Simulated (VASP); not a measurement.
**Run report: LiH, single-point calculation (part 1 of 2)**

- system: LiH (P1, 2 atoms in the cell)
- method: DFT, PBE, plane waves, PAW (VASP 6.6.1)

The structure was built on a prototype by a generator. It belongs to a series of runs on one base structure; here: strained and displaced.

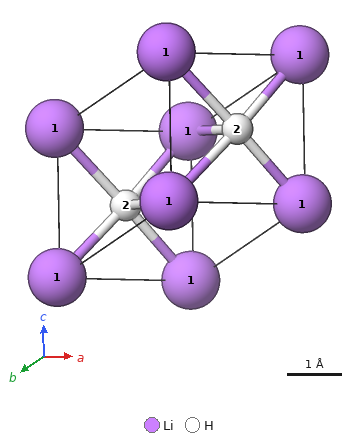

**Figure 1.** The structure (ball-and-stick view of the reduced cell, seen at an oblique angle; atoms are numbered from 1 in the order of the input). Near neighbours in the crystal (not all of them lie inside the picture): Li has 6 H at 1.93 to 2.03 Å; H has 6 Li at 1.93 to 2.03 Å.

INCAR:
```
ENCUT = 520.000000
SIGMA = 0.020000
EDIFF = 1.00e-07
GGA = PE
PREC = Accurate
IBRION = -1
ISIF = 2
ISMEAR = -1
NBANDS = 9
NELM = 120
NSW = 0
LASPH = .TRUE.
LCHARG = .FALSE.
LWAVE = .FALSE.
LREAL = .FALSE.
```

KPOINTS:
```
KPOINTS created by Atomic Simulation Environment
0
Gamma
10 10 10
0 0 0
```

POSCAR:
```
Li H
 1.0000000000000000
     0.0003000000000000    1.9814000000000001    1.9413000000000000
     1.9904999999999999   -0.0103000000000000    1.9519000000000000
     1.9797000000000000    1.9812000000000001    0.0005000000000000
 Li  H
   1   1
Cartesian
  0.0363004200000000  1.9380382399999998  1.9269129199999999
  1.9737682500000000  1.9680274200000001  1.9501473100000000
```

Launch command:
```bash
mpirun -np 1 vasp_std
```

OSZICAR:
```
N       E                     dE             d eps       ncg     rms          rms(c)
DAV:   1    -0.134225784491E+01   -0.13423E+01   -0.14852E+03  9240   0.411E+02
DAV:   2    -0.629082620960E+01   -0.49486E+01   -0.48883E+01 12736   0.564E+01
DAV:   3    -0.636551538674E+01   -0.74689E-01   -0.74654E-01 11011   0.579E+00
DAV:   4    -0.636590293818E+01   -0.38755E-03   -0.38750E-03 12492   0.353E-01
DAV:   5    -0.636590476941E+01   -0.18312E-05   -0.18312E-05 11108   0.161E-02    0.291E+00
DAV:   6    -0.618081980518E+01    0.18508E+00   -0.14588E-01 10070   0.120E+00    0.147E+00
DAV:   7    -0.611774770924E+01    0.63072E-01   -0.19312E-01 10602   0.156E+00    0.223E-01
DAV:   8    -0.611947065398E+01   -0.17229E-02   -0.41333E-03 10796   0.422E-01    0.443E-02
DAV:   9    -0.611943107700E+01    0.39577E-04   -0.15828E-04 12143   0.508E-02    0.590E-03
DAV:  10    -0.611943092224E+01    0.15476E-06   -0.59379E-06 10662   0.177E-02    0.231E-03
DAV:  11    -0.611943087806E+01    0.44180E-07   -0.18347E-07 13153   0.183E-03
   1 F= -.61194309E+01 E0= -.61194309E+01  d E =-.605774E-14
```

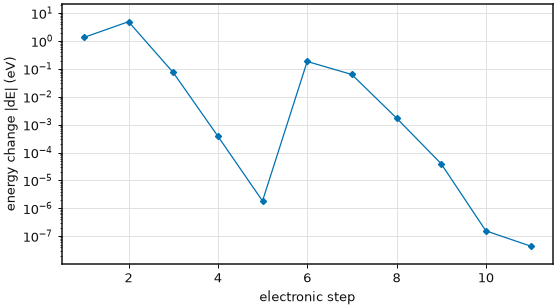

**Figure 2.** Convergence of the self-consistent field: energy change |dE| against the electronic step. It takes 11 electronic steps. The density is held fixed in the first few steps, and dE rises again when its update begins.

Parts of OUTCAR:
```
k-points           NKPTS =    504   k-points in BZ     NKDIM =    504   number of bands    NBANDS=      9

   NELECT =       4.0000    total number of electrons

   dimension x,y,z NGX =    24 NGY =   24 NGZ =   24
   dimension x,y,z NGXF=    48 NGYF=   48 NGZF=   48

  energy-cutoff  :      520.00
  volume of cell :       15.35
      direct lattice vectors                 reciprocal lattice vectors
     0.000300000  1.981400000  1.941300000    -0.251951915  0.251695980  0.258262593
     1.990500000 -0.010300000  1.951900000     0.250518783 -0.250393599  0.255527080
     1.979700000  1.981200000  0.000500000     0.253279764  0.251721448 -0.256960212

 k-points in reciprocal lattice and weights: KPOINTS created by Atomic Simulation Env
   0.00000000  0.00000000  0.00000000       0.001
   0.10000000  0.00000000  0.00000000       0.002
   0.20000000  0.00000000  0.00000000       0.002
   0.30000000  0.00000000  0.00000000       0.002
   0.40000000  0.00000000  0.00000000       0.002
   0.50000000  0.00000000  0.00000000       0.001
   0.00000000  0.10000000 -0.00000000       0.002
   0.10000000  0.10000000 -0.00000000       0.002
   0.20000000  0.10000000  0.00000000       0.002
   0.30000000  0.10000000 -0.00000000       0.002
   0.40000000  0.10000000  0.00000000       0.002
   0.50000000  0.10000000  0.00000000       0.002
  -0.40000000  0.10000000 -0.00000000       0.002
  -0.30000000  0.10000000 -0.00000000       0.002
  -0.20000000  0.10000000 -0.00000000       0.002
  -0.10000000  0.10000000 -0.00000000       0.002
   0.00000000  0.20000000 -0.00000000       0.002
   0.10000000  0.20000000 -0.00000000       0.002
   0.20000000  0.20000000 -0.00000000       0.002
   0.30000000  0.20000000  0.00000000       0.002
   0.40000000  0.20000000  0.00000000       0.002
   0.50000000  0.20000000 -0.00000000       0.002
  -0.40000000  0.20000000 -0.00000000       0.002
  -0.30000000  0.20000000 -0.00000000       0.002
  -0.20000000  0.20000000 -0.00000000       0.002
  -0.10000000  0.20000000 -0.00000000       0.002
   0.00000000  0.30000000 -0.00000000       0.002
   0.10000000  0.30000000 -0.00000000       0.002
   0.20000000  0.30000000 -0.00000000       0.002
   0.30000000  0.30000000  0.00000000       0.002
   0.40000000  0.30000000  0.00000000       0.002
   0.50000000  0.30000000  0.00000000       0.002
  -0.40000000  0.30000000 -0.00000000       0.002
  -0.30000000  0.30000000 -0.00000000       0.002
  -0.20000000  0.30000000 -0.00000000       0.002
  -0.10000000  0.30000000 -0.00000000       0.002
   0.00000000  0.40000000 -0.00000000       0.002
   0.10000000  0.40000000 -0.00000000       0.002
   0.20000000  0.40000000 -0.00000000       0.002
   0.30000000  0.40000000 -0.00000000       0.002
   0.40000000  0.40000000  0.00000000       0.002
   0.50000000  0.40000000  0.00000000       0.002
  -0.40000000  0.40000000 -0.00000000       0.002
  -0.30000000  0.40000000 -0.00000000       0.002
  -0.20000000  0.40000000 -0.00000000       0.002
  -0.10000000  0.40000000 -0.00000000       0.002
   0.00000000  0.50000000 -0.00000000       0.001
   0.10000000  0.50000000 -0.00000000       0.002
   0.20000000  0.50000000 -0.00000000       0.002
   0.30000000  0.50000000 -0.00000000       0.002
   0.40000000  0.50000000  0.00000000       0.002
   0.50000000  0.50000000 -0.00000000       0.001
   0.00000000 -0.00000000  0.10000000       0.002
   0.10000000 -0.00000000  0.10000000       0.002
   0.20000000 -0.00000000  0.10000000       0.002
   0.30000000  0.00000000  0.10000000       0.002
   0.40000000  0.00000000  0.10000000       0.002
   0.50000000  0.00000000  0.10000000       0.002
  -0.40000000 -0.00000000  0.10000000       0.002
  -0.30000000  0.00000000  0.10000000       0.002
  -0.20000000  0.00000000  0.10000000       0.002
  -0.10000000  0.00000000  0.10000000       0.002
  -0.00000000  0.10000000  0.10000000       0.002
   0.10000000  0.10000000  0.10000000       0.002
   0.20000000  0.10000000  0.10000000       0.002
   0.30000000  0.10000000  0.10000000       0.002
   0.40000000  0.10000000  0.10000000       0.002
   0.50000000  0.10000000  0.10000000       0.002
  -0.40000000  0.10000000  0.10000000       0.002
  -0.30000000  0.10000000  0.10000000       0.002
  -0.20000000  0.10000000  0.10000000       0.002
  -0.10000000  0.10000000  0.10000000       0.002
   0.00000000  0.20000000  0.10000000       0.002
   0.10000000  0.20000000  0.10000000       0.002
   0.20000000  0.20000000  0.10000000       0.002
   0.30000000  0.20000000  0.10000000       0.002
   0.40000000  0.20000000  0.10000000       0.002
   0.50000000  0.20000000  0.10000000       0.002
  -0.40000000  0.20000000  0.10000000       0.002
  -0.30000000  0.20000000  0.10000000       0.002
  -0.20000000  0.20000000  0.10000000       0.002
  -0.10000000  0.20000000  0.10000000       0.002
  -0.00000000  0.30000000  0.10000000       0.002
   0.10000000  0.30000000  0.10000000       0.002
   0.20000000  0.30000000  0.10000000       0.002
   0.30000000  0.30000000  0.10000000       0.002
   0.40000000  0.30000000  0.10000000       0.002
   0.50000000  0.30000000  0.10000000       0.002
  -0.40000000  0.30000000  0.10000000       0.002
  -0.30000000  0.30000000  0.10000000       0.002
  -0.20000000  0.30000000  0.10000000       0.002
  -0.10000000  0.30000000  0.10000000       0.002
  -0.00000000  0.40000000  0.10000000       0.002
   0.10000000  0.40000000  0.10000000       0.002
   0.20000000  0.40000000  0.10000000       0.002
   0.30000000  0.40000000  0.10000000       0.002
   0.40000000  0.40000000  0.10000000       0.002
   0.50000000  0.40000000  0.10000000       0.002
  -0.40000000  0.40000000  0.10000000       0.002
  -0.30000000  0.40000000  0.10000000       0.002
  -0.20000000  0.40000000  0.10000000       0.002
  -0.10000000  0.40000000  0.10000000       0.002
   0.00000000  0.50000000  0.10000000       0.002
   0.10000000  0.50000000  0.10000000       0.002
   0.20000000  0.50000000  0.10000000       0.002
   0.30000000  0.50000000  0.10000000       0.002
   0.40000000  0.50000000  0.10000000       0.002
   0.50000000  0.50000000  0.10000000       0.002
  -0.40000000  0.50000000  0.10000000       0.002
  -0.30000000  0.50000000  0.10000000       0.002
  -0.20000000  0.50000000  0.10000000       0.002
  -0.10000000  0.50000000  0.10000000       0.002
   0.00000000 -0.40000000  0.10000000       0.002
   0.10000000 -0.40000000  0.10000000       0.002
   0.20000000 -0.40000000  0.10000000       0.002
   0.30000000 -0.40000000  0.10000000       0.002
   0.40000000 -0.40000000  0.10000000       0.002
   0.50000000 -0.40000000  0.10000000       0.002
  -0.40000000 -0.40000000  0.10000000       0.002
  -0.30000000 -0.40000000  0.10000000       0.002
  -0.20000000 -0.40000000  0.10000000       0.002
  -0.10000000 -0.40000000  0.10000000       0.002
   0.00000000 -0.30000000  0.10000000       0.002
   0.10000000 -0.30000000  0.10000000       0.002
   0.20000000 -0.30000000  0.10000000       0.002
   0.30000000 -0.30000000  0.10000000       0.002
   0.40000000 -0.30000000  0.10000000       0.002
   0.50000000 -0.30000000  0.10000000       0.002
  -0.40000000 -0.30000000  0.10000000       0.002
  -0.30000000 -0.30000000  0.10000000       0.002
  -0.20000000 -0.30000000  0.10000000       0.002
  -0.10000000 -0.30000000  0.10000000       0.002
   0.00000000 -0.20000000  0.10000000       0.002
   0.10000000 -0.20000000  0.10000000       0.002
   0.20000000 -0.20000000  0.10000000       0.002
   0.30000000 -0.20000000  0.10000000       0.002
   0.40000000 -0.20000000  0.10000000       0.002
   0.50000000 -0.20000000  0.10000000       0.002
  -0.40000000 -0.20000000  0.10000000       0.002
  -0.30000000 -0.20000000  0.10000000       0.002
  -0.20000000 -0.20000000  0.10000000       0.002
  -0.10000000 -0.20000000  0.10000000       0.002
   0.00000000 -0.10000000  0.10000000       0.002
   0.10000000 -0.10000000  0.10000000       0.002
   0.20000000 -0.10000000  0.10000000       0.002
   0.30000000 -0.10000000  0.10000000       0.002
   0.40000000 -0.10000000  0.10000000       0.002
   0.50000000 -0.10000000  0.10000000       0.002
  -0.40000000 -0.10000000  0.10000000       0.002
  -0.30000000 -0.10000000  0.10000000       0.002
  -0.20000000 -0.10000000  0.10000000       0.002
  -0.10000000 -0.10000000  0.10000000       0.002
   0.00000000 -0.00000000  0.20000000       0.002
   0.10000000 -0.00000000  0.20000000       0.002
   0.20000000 -0.00000000  0.20000000       0.002
   0.30000000 -0.00000000  0.20000000       0.002
   0.40000000  0.00000000  0.20000000       0.002
   0.50000000  0.00000000  0.20000000       0.002
  -0.40000000 -0.00000000  0.20000000       0.002
  -0.30000000  0.00000000  0.20000000       0.002
  -0.20000000  0.00000000  0.20000000       0.002
  -0.10000000  0.00000000  0.20000000       0.002
  -0.00000000  0.10000000  0.20000000       0.002
   0.10000000  0.10000000  0.20000000       0.002
   0.20000000  0.10000000  0.20000000       0.002
   0.30000000  0.10000000  0.20000000       0.002
   0.40000000  0.10000000  0.20000000       0.002
   0.50000000  0.10000000  0.20000000       0.002
  -0.40000000  0.10000000  0.20000000       0.002
  -0.30000000  0.10000000  0.20000000       0.002
  -0.20000000  0.10000000  0.20000000       0.002
  -0.10000000  0.10000000  0.20000000       0.002
  -0.00000000  0.20000000  0.20000000       0.002
   0.10000000  0.20000000  0.20000000       0.002
   0.20000000  0.20000000  0.20000000       0.002
   0.30000000  0.20000000  0.20000000       0.002
   0.40000000  0.20000000  0.20000000       0.002
   0.50000000  0.20000000  0.20000000       0.002
  -0.40000000  0.20000000  0.20000000       0.002
  -0.30000000  0.20000000  0.20000000       0.002
  -0.20000000  0.20000000  0.20000000       0.002
  -0.10000000  0.20000000  0.20000000       0.002
   0.00000000  0.30000000  0.20000000       0.002
   0.10000000  0.30000000  0.20000000       0.002
   0.20000000  0.30000000  0.20000000       0.002
   0.30000000  0.30000000  0.20000000       0.002
   0.40000000  0.30000000  0.20000000       0.002
   0.50000000  0.30000000  0.20000000       0.002
  -0.40000000  0.30000000  0.20000000       0.002
  -0.30000000  0.30000000  0.20000000       0.002
  -0.20000000  0.30000000  0.20000000       0.002
  -0.10000000  0.30000000  0.20000000       0.002
  -0.00000000  0.40000000  0.20000000       0.002
   0.10000000  0.40000000  0.20000000       0.002
   0.20000000  0.40000000  0.20000000       0.002
   0.30000000  0.40000000  0.20000000       0.002
   0.40000000  0.40000000  0.20000000       0.002
   0.50000000  0.40000000  0.20000000       0.002
  -0.40000000  0.40000000  0.20000000       0.002
  -0.30000000  0.40000000  0.20000000       0.002
  -0.20000000  0.40000000  0.20000000       0.002
  -0.10000000  0.40000000  0.20000000       0.002
   0.00000000  0.50000000  0.20000000       0.002
   0.10000000  0.50000000  0.20000000       0.002
   0.20000000  0.50000000  0.20000000       0.002
   0.30000000  0.50000000  0.20000000       0.002
   0.40000000  0.50000000  0.20000000       0.002
   0.50000000  0.50000000  0.20000000       0.002
  -0.40000000  0.50000000  0.20000000       0.002
  -0.30000000  0.50000000  0.20000000       0.002
  -0.20000000  0.50000000  0.20000000       0.002
  -0.10000000  0.50000000  0.20000000       0.002
  -0.00000000 -0.40000000  0.20000000       0.002
   0.10000000 -0.40000000  0.20000000       0.002
   0.20000000 -0.40000000  0.20000000       0.002
   0.30000000 -0.40000000  0.20000000       0.002
   0.40000000 -0.40000000  0.20000000       0.002
   0.50000000 -0.40000000  0.20000000       0.002
  -0.40000000 -0.40000000  0.20000000       0.002
  -0.30000000 -0.40000000  0.20000000       0.002
  -0.20000000 -0.40000000  0.20000000       0.002
  -0.10000000 -0.40000000  0.20000000       0.002
  -0.00000000 -0.30000000  0.20000000       0.002
   0.10000000 -0.30000000  0.20000000       0.002
   0.20000000 -0.30000000  0.20000000       0.002
   0.30000000 -0.30000000  0.20000000       0.002
   0.40000000 -0.30000000  0.20000000       0.002
   0.50000000 -0.30000000  0.20000000       0.002
  -0.40000000 -0.30000000  0.20000000       0.002
  -0.30000000 -0.30000000  0.20000000       0.002
  -0.20000000 -0.30000000  0.20000000       0.002
  -0.10000000 -0.30000000  0.20000000       0.002
   0.00000000 -0.20000000  0.20000000       0.002
   0.10000000 -0.20000000  0.20000000       0.002
   0.20000000 -0.20000000  0.20000000       0.002
   0.30000000 -0.20000000  0.20000000       0.002
   0.40000000 -0.20000000  0.20000000       0.002
   0.50000000 -0.20000000  0.20000000       0.002
  -0.40000000 -0.20000000  0.20000000       0.002
  -0.30000000 -0.20000000  0.20000000       0.002
  -0.20000000 -0.20000000  0.20000000       0.002
  -0.10000000 -0.20000000  0.20000000       0.002
   0.00000000 -0.10000000  0.20000000       0.002
   0.10000000 -0.10000000  0.20000000       0.002
   0.20000000 -0.10000000  0.20000000       0.002
   0.30000000 -0.10000000  0.20000000       0.002
   0.40000000 -0.10000000  0.20000000       0.002
   0.50000000 -0.10000000  0.20000000       0.002
  -0.40000000 -0.10000000  0.20000000       0.002
  -0.30000000 -0.10000000  0.20000000       0.002
  -0.20000000 -0.10000000  0.20000000       0.002
  -0.10000000 -0.10000000  0.20000000       0.002
   0.00000000 -0.00000000  0.30000000       0.002
   0.10000000  0.00000000  0.30000000       0.002
   0.20000000  0.00000000  0.30000000       0.002
   0.30000000 -0.00000000  0.30000000       0.002
   0.40000000  0.00000000  0.30000000       0.002
   0.50000000  0.00000000  0.30000000       0.002
  -0.40000000 -0.00000000  0.30000000       0.002
  -0.30000000  0.00000000  0.30000000       0.002
  -0.20000000  0.00000000  0.30000000       0.002
  -0.10000000  0.00000000  0.30000000       0.002
   0.00000000  0.10000000  0.30000000       0.002
   0.10000000  0.10000000  0.30000000       0.002
   0.20000000  0.10000000  0.30000000       0.002
   0.30000000  0.10000000  0.30000000       0.002
   0.40000000  0.10000000  0.30000000       0.002
   0.50000000  0.10000000  0.30000000       0.002
  -0.40000000  0.10000000  0.30000000       0.002
  -0.30000000  0.10000000  0.30000000       0.002
  -0.20000000  0.10000000  0.30000000       0.002
  -0.10000000  0.10000000  0.30000000       0.002
   0.00000000  0.20000000  0.30000000       0.002
   0.10000000  0.20000000  0.30000000       0.002
   0.20000000  0.20000000  0.30000000       0.002
   0.30000000  0.20000000  0.30000000       0.002
   0.40000000  0.20000000  0.30000000       0.002
   0.50000000  0.20000000  0.30000000       0.002
  -0.40000000  0.20000000  0.30000000       0.002
  -0.30000000  0.20000000  0.30000000       0.002
  -0.20000000  0.20000000  0.30000000       0.002
  -0.10000000  0.20000000  0.30000000       0.002
  -0.00000000  0.30000000  0.30000000       0.002
```

Timing: the PBE single point behind this (2 atoms in its input) took 20 s of wall time on one MPI rank of Intel Xeon 6975P-C. The host was shared with other jobs, which can slow a run.
